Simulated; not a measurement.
# Two runs on Pd

System: Pd (Pm-3m, 1 atom in the cell).
Method of the first run: DFT, LDA (PW92), plane waves (420 eV) with PAW, scalar-relativistic, no spin polarisation.

The structure was built on a prototype by a generator; it need not be a known phase. Text and figures count atoms from 1; the logs count them from 0 in places.

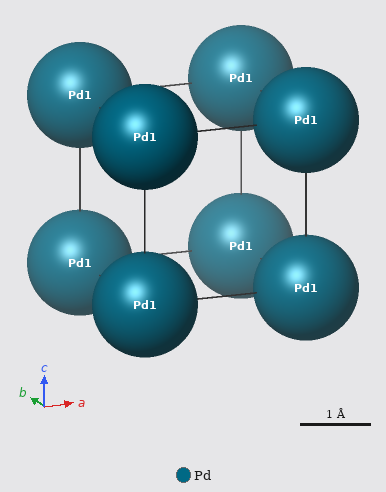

Fig. 1: The structure as given in the input (spheres-only view of the cell of the calculation, seen slightly off an axis; atoms are numbered from 1 in the order of the input).

**Input file, the first run**
```yaml
crystal:
  lattice:
    - [2.5140960172, 0.0, 0.0]
    - [0.0, 2.5140960172, 0.0]
    - [0.0, 0.0, 2.5140960172]
  atoms:
    - { symbol: Pd, position: [0.0, 0.0, 0.0] }
hamiltonian:
  xc: lda
  pseudopotentials:
    kind: paw
    paw:
      Pd: "pseudopotentials/Pd.paw"
basis:
  ecutwfc: 420
  fft_grid_basis: typed
kpoints:
  mp_grid: { grid: [12, 12, 12], shift: [0, 0, 0] }
magnetization:
  spin_polarized: false
scf:
  occupations: { method: fermi_dirac, width: 0.1 }
relax:
  max_steps: 60
  f_tol: 0.01
  cell: {}
```

Hardware: 2 threads of an x86-64 CPU, shared host.

**Output, shortened to warnings, some set-up lines, iterations and results (the first run)**
```
Warning: [file] the record states the generating functional pbe (its physics header spells it `PBE`), which answers neither for hamiltonian.xc's functional nor for the lda family's — results may be inconsistent (PPs are generated against a specific XC)
Basis set: ecut = 420 eV, 305 PW (Γ)
Symmetry: 48 space group operations
k-points: 84 of 1728
Initial density: superposition of atomic densities (neutral atoms: chi_scale 0, normalization atom), corrected by the library's trained network
[...]
SCF iter   1: F=—  HF=-6843.996088 eV  |F-HF|=—  |Δ(HF+E_count)|=         —  Δρ=1.30e-2  dr2=2.36e-2  ethr=1.77e-3  ⟨swp⟩=5.0  Hψ=6204  notcnv=0
SCF iter   2: F=—  HF=-6843.989812 eV  |F-HF|=—  |Δ(HF+E_count)|=   6.28e-3  Δρ=3.38e-3  dr2=1.13e-3  ethr=1.31e-4  ⟨swp⟩=1.2  Hψ=1790  notcnv=0
SCF iter   3: F=—  HF=-6843.989478 eV  |F-HF|=—  |Δ(HF+E_count)|=   3.34e-4  Δρ=9.00e-4  dr2=3.18e-5  ethr=6.27e-6  ⟨swp⟩=2.1  Hψ=1406  notcnv=0
SCF iter   4: F=—  HF=-6843.989484 eV  |F-HF|=—  |Δ(HF+E_count)|=   5.94e-6  Δρ=9.99e-5  dr2=6.16e-7  ethr=1.77e-7  ⟨swp⟩=3.0  Hψ=2099  notcnv=0
SCF iter   5: F=-6843.989485 eV  HF=-6843.989485 eV  |F-HF|=5.05e-9  |Δ(HF+E_count)|=   6.62e-7  Δρ=9.62e-6  dr2=5.50e-9  ethr=3.42e-9  ⟨swp⟩=2.0  Hψ=1737  notcnv=0
[... 23 lines ...]
SCF iter   2: F=—  HF=-6843.997408 eV  |F-HF|=—  |Δ(HF+E_count)|=   1.39e-6  Δρ=9.51e-5  dr2=3.28e-8  ethr=7.19e-10  ⟨swp⟩=1.0  Hψ=1093  notcnv=0
SCF iter   3: F=—  HF=-6843.997409 eV  |F-HF|=—  |Δ(HF+E_count)|=   8.68e-7  Δρ=1.21e-5  dr2=1.92e-8  ethr=1.82e-10  ⟨swp⟩=2.3  Hψ=1515  notcnv=0
SCF iter   4: F=-6843.997409 eV  HF=-6843.997409 eV  |F-HF|=0.00e0  |Δ(HF+E_count)|=   3.06e-9  Δρ=2.97e-7  dr2=2.89e-12  ethr=1.00e-12  ⟨swp⟩=4.6  Hψ=5325  notcnv=0
SCF 5 converged in 4 iterations: F = -6843.997409 eV  dr2 = 2.89e-12
relax step   5: F+E_penalty+E_count = -6843.99740860 eV  Δ(F+E_penalty+E_count) = -9.069e-5 eV  max|allowed force component| = 0.000e0 eV/Å  Δτ_max = 0.0000 Å  P = +0.002 GPa …
basis re-selected at this cell: Δ(F+E_penalty+E_count) = -9.069e-5 eV, ΔP = +0.000 GPa vs the last step (what re-selecting the basis moved, of the pressure what is left beyond the Pulay correction that the steps carried, after the strain that the cell walked since its last selection, with what the …
SCF converged after 4 iterations
Free energy (F): -6843.997409 eV
Harris-Foulkes:  -6843.997409 eV  (|F-HF|=0.00e0)
Internal energy: -6843.953314 eV  (E = F + TS)
E sigma→0 (E₀):  -6843.975361 eV
Entropy (-TS):   -0.044095 eV (-44.095 meV/atom)
Fermi energy:    17.061009 eV
--- Per-component energies (eV) ---
  E_band       = -185.267711
  E_kinetic    = 515.035415
  E_local      = -1992.004344  (includes V_loc(G=0)·N_el)
  E_nonlocal   = 223.376743
  E_hartree    = 806.195383
  E_xc         = -167.479850
  E_vxc        = -211.067236  (∫ρ·V_xc dr)
  E_paw        = -3623.410887  (= ΣΔE_a)
  E_vpaw       = -332.999187  (= ΣTr[D̂ρ^β])
  E_aug_tail   = 0.000198  (compensation charges beyond the density's cutoff)
  E_ewald      = -2606.346706
  E_core_change = 0.680734  (= ΣΔE_core)
  E_smearing   = -0.044095  (= −TS)
  E_closure    = -0.000000  (closes the sum)
  Σ components = -6843.997409   (vs F -6843.997409, Δ=0.00e0)
--- Forces (eV/Å), atoms counted from 1 ---
  atom   1  Pd    -0.00000000     0.00000000     0.00000000
  max |Σ_I F_I| component: 6.57e-32 eV/Å
--- Stress (GPa, compression-positive) ---
        0.001991      -0.000000       0.000000
       -0.000000       0.001991       0.000000
        0.000000       0.000000       0.001991
  P = ⅓ Tr σ = 0.0020 GPa (0.020 kbar)
--- Relaxed structure (4 steps of the walk, 4 accepted, 1 SCFs on fresh bases) ---
  F+E_penalty+E_count = -6843.99740860 eV   max|allowed force component| = 0.000e0 eV/Å   (the final SCF, on the basis selected at the relaxed cell)
  cell:  # Å, volume = 16.3764 Å³
    - [2.5394490273287547, 1.2839532962581572e-34, 0.0]
    - [1.2839532962581572e-34, 2.5394490273287547, 0.0]
    - [0.0, 0.0, 2.5394490273287547]
  atoms:
    - { symbol: Pd, position: [0.0, 0.0, 0.0] }
```

The input of the second run differs as follows (lines with − go, lines with + come):
```diff
-    - { symbol: Pd, position: [0.0, 0.0, 0.0] }
+    - { symbol: Pd, position: [0.0, 0.0, 0.0], spin: 0.5 }
-  spin_polarized: false
+  spin_polarized: true
-  occupations: { method: fermi_dirac, width: 0.1 }
+  occupations: { method: fermi_dirac, width: 0.05 }
+output:
+  write_density: true
+  write_potential: true
+  elf: true
+  volumetric_format: npy
```

How does the second run compare with the first run?

With the same functional and potentials, the second run lies 2.2 meV per atom higher (other lines of the input change too). With spin allowed, the absolute moment of the cell comes to 0.00 μB. The SCF takes 41 iterations over all geometry steps against 23. The two runs start from different initial densities, which also moves the count.

**Output, shortened to warnings, some set-up lines, iterations and results (the second run)**
```
Warning: [file] the record states the generating functional pbe (its physics header spells it `PBE`), which answers neither for hamiltonian.xc's functional nor for the lda family's — results may be inconsistent (PPs are generated against a specific XC)
WARN: the starting moments were not kept: the SCF closed with an absolute magnetisation of 2.9e-7 μB, where they sum to 0.5 μB in size (1 site). That is at most 0.1 of that sum. Measured as dr2_m measures the in/out step, that magnetisation stands 1.7e-14 eV from none, at or under the dr2_threshold of 1.0e-7 eV: it is no larger than a step whose dr2_m would equal this threshold. The system may …
Basis set: ecut = 420 eV, 305 PW (Γ)
Symmetry: 48 space group operations
k-points: 84 of 1728
Initial density: superposition of atomic densities (chi_scale 0.1, normalization cell)
[...]
SCF iter   1: F=—  HF=-6845.125054 eV  |F-HF|=—  |Δ(HF+E_count)|=         —  Δρ=9.80e-2 (↑9.80e-2 ↓6.41e-2)  dr2=4.19e0  dr2_m=6.50e-2  M=0.203 μB ∫|m|=0.206 μB  β_m=0.30  …
SCF iter   2: F=—  HF=-6844.348471 eV  |F-HF|=—  |Δ(HF+E_count)|=   7.77e-1  Δρ=5.79e-2 (↑5.79e-2 ↓3.55e-2)  dr2=1.36e0  dr2_m=3.57e-2  M=0.193 μB ∫|m|=0.194 μB  β_m=0.30  …
SCF iter   3: F=—  HF=-6843.973387 eV  |F-HF|=—  |Δ(HF+E_count)|=   3.75e-1  Δρ=2.12e-2 (↑1.64e-2 ↓2.12e-2)  dr2=5.13e-2  dr2_m=2.47e-2  M=0.155 μB ∫|m|=0.158 μB  β_m=0.30  …
SCF iter   4: F=—  HF=-6843.964773 eV  |F-HF|=—  |Δ(HF+E_count)|=   8.61e-3  Δρ=1.13e-2 (↑1.13e-2 ↓9.95e-3)  dr2=3.70e-4  dr2_m=1.64e-2  M=0.136 μB ∫|m|=0.137 μB  β_m=0.30  …
SCF iter   5: F=—  HF=-6843.967019 eV  |F-HF|=—  |Δ(HF+E_count)|=   2.25e-3  Δρ=8.86e-3 (↑8.54e-3 ↓8.86e-3)  dr2=6.25e-5  dr2_m=1.10e-2  M=0.118 μB ∫|m|=0.120 μB  β_m=0.30  …
[... 41 lines ...]
SCF iter   2: F=—  HF=-6843.979776 eV  |F-HF|=—  |Δ(HF+E_count)|=   2.05e-6  Δρ=4.60e-6 (↑4.60e-6 ↓4.55e-6)  dr2=1.45e-9  dr2_m=2.79e-12  M=0.000 μB ∫|m|=0.000 μB  β_m=0.57  …
SCF iter   3: F=—  HF=-6843.979776 eV  |F-HF|=—  |Δ(HF+E_count)|=   1.96e-9  Δρ=6.34e-7 (↑6.34e-7 ↓5.59e-7)  dr2=1.03e-10  dr2_m=5.92e-13  M=0.000 μB ∫|m|=0.000 μB  β_m=0.49  …
SCF iter   4: F=-6843.979776 eV  HF=-6843.979776 eV  |F-HF|=0.00e0  |Δ(HF+E_count)|=  5.46e-12  Δρ=2.14e-7 (↑1.58e-7 ↓2.14e-7)  dr2=7.61e-12  dr2_m=3.55e-13  M=0.000 μB …
SCF 5 converged in 4 iterations: F = -6843.979776 eV  dr2 = 7.61e-12
relax step   5: F+E_penalty+E_count = -6843.97977589 eV  Δ(F+E_penalty+E_count) = -8.816e-5 eV  max|allowed force component| = 0.000e0 eV/Å  Δτ_max = 0.0000 Å  P = +0.002 GPa …
basis re-selected at this cell: Δ(F+E_penalty+E_count) = -8.816e-5 eV, ΔP = +0.000 GPa vs the last step (what re-selecting the basis moved, of the pressure what is left beyond the Pulay correction that the steps carried, after the strain that the cell walked since its last selection, with what the …
SCF converged after 4 iterations
Magnetization: 0.0000 μB (9.0000 up, 9.0000 down)
Absolute magnetization: 0.0000 μB (∫|ρ↑−ρ↓|, with the PAW one-centre terms)
Spin contamination: 0.0000 ħ² per cell (⟨S²⟩ above its minimum at these occupations)
Per-site moments (μB) at R_I (Å): [(8.046746940198354e-7, 1.0472596404731302)]
Free energy (F): -6843.979776 eV
Harris-Foulkes:  -6843.979776 eV  (|F-HF|=0.00e0)
Internal energy: -6843.966588 eV  (E = F + TS)
E sigma→0 (E₀):  -6843.973182 eV
Entropy (-TS):   -0.013188 eV (-13.188 meV/atom)
Fermi energy:    17.057667 eV
--- Per-component energies (eV) ---
  E_band       = -184.948527
  E_kinetic    = 515.074705
  E_local      = -1991.065383  (includes V_loc(G=0)·N_el)
  E_nonlocal   = 223.371210
  E_hartree    = 805.886047
  E_xc         = -167.494909
  E_vxc        = -211.086954  (∫ρ·V_xc dr)
  E_paw        = -3623.417758  (= ΣΔE_a)
  E_vpaw       = -333.014282  (= ΣTr[D̂ρ^β])
  E_aug_tail   = 0.000216  (compensation charges beyond the density's cutoff)
  E_ewald      = -2607.001449
  E_core_change = 0.680734  (= ΣΔE_core)
  E_smearing   = -0.013188  (= −TS)
  E_closure    = 0.000000  (closes the sum)
  Σ components = -6843.979776   (vs F -6843.979776, Δ=0.00e0)
--- Forces (eV/Å), atoms counted from 1 ---
  atom   1  Pd    -0.00000000    -0.00000000    -0.00000000
  max |Σ_I F_I| component: 1.64e-32 eV/Å
--- Stress (GPa, compression-positive) ---
        0.001595       0.000000       0.000000
        0.000000       0.001595      -0.000000
        0.000000      -0.000000       0.001595
  P = ⅓ Tr σ = 0.0016 GPa (0.016 kbar)
--- Relaxed structure (4 steps of the walk, 4 accepted, 1 SCFs on fresh bases) ---
  F+E_penalty+E_count = -6843.97977589 eV   max|allowed force component| = 0.000e0 eV/Å   (the final SCF, on the basis selected at the relaxed cell)
  cell:  # Å, volume = 16.3641 Å³
    - [2.538811249631831, 5.376554428081033e-34, -1.925929944387236e-34]
    - [5.376554428081033e-34, 2.538811249631831, 0.0]
    - [-1.925929944387236e-34, 0.0, 2.538811249631831]
  atoms:
[...]
```

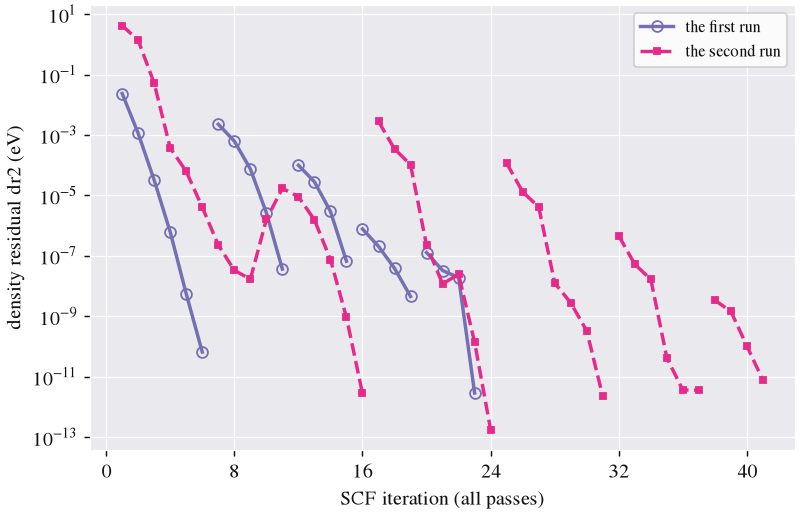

Fig. 2: Convergence of the two runs: density residual dr2 against the SCF iteration. A break in a curve parts two SCF passes. The first run takes 23 iterations in all, and the second run takes 41.

**The two runs side by side**

| quantity | the first run | the second run |
| --- | --- | --- |
| outcome | converged | converged |
| free energy per atom (eV) | −6843.9974 | −6843.9798 |
| energy per atom, smearing taken to zero (eV) | −6843.9754 | −6843.9732 |
| pressure (GPa) | 0.00 | 0.00 |
| volume per atom (Å³) | 16.38 | 16.36 |
| largest force (eV/Å) | 0.000 | 0.000 |
| SCF iterations | 23 | 41 |
| irreducible k-points | 84 | 84 |
| net moment of the cell (μB) | – | 0.00 |
| absolute moment of the cell (μB) | – | 0.00 |
| wall time (shared host) | 1.4 s | 14 s |

For the first run: Warnings: the PAW datasets were made with another functional. For the second run: Warnings: the PAW datasets were made with another functional; starting moments were lost or changed.
